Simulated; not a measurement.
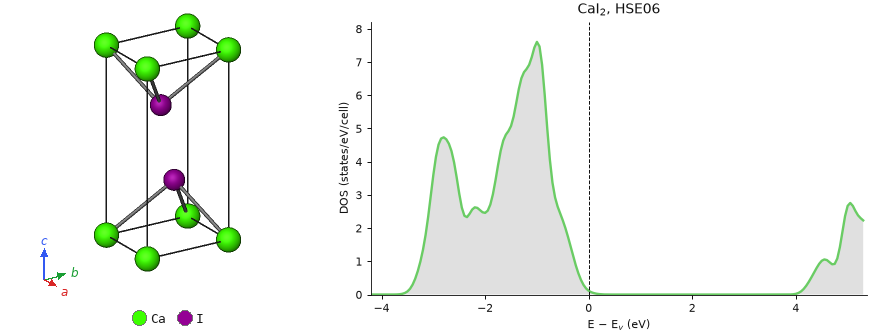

Density of states of CaI₂, space group P-3m1 (No. 164), 3 atoms in the cell, 1T (CdI2) bulk type, hydrostatic strain −3.0%, beside the structure. Level of theory: DFT, HSE06, plane waves, PAW, no spin polarisation, 6×6×4 k mesh, 420 eV cutoff. Energies are counted from the top of the valence band. The curve is built from the levels of the k mesh with Gaussians 0.3 eV wide, which also blur the band edges.

There is a gap; over the k points computed it is 4.26 eV (indirect; the smallest direct gap is 5.25 eV). The upper group of valence states starts about 3.4 eV under the valence-band top, with a gap beneath it; it holds about 12 electrons a cell. Within the window shown, the tallest peak of the filled states lies 1.0 eV under the valence-band top, at about 7.6 states per eV and cell.

Spin-orbit coupling is left out, which matters for I.

Time and hardware: the HSE06 single point behind this (3 atoms in its input) needed 76 s on 4 threads of Arm Neoverse V2. The host was shared with other jobs. The program was a development build.
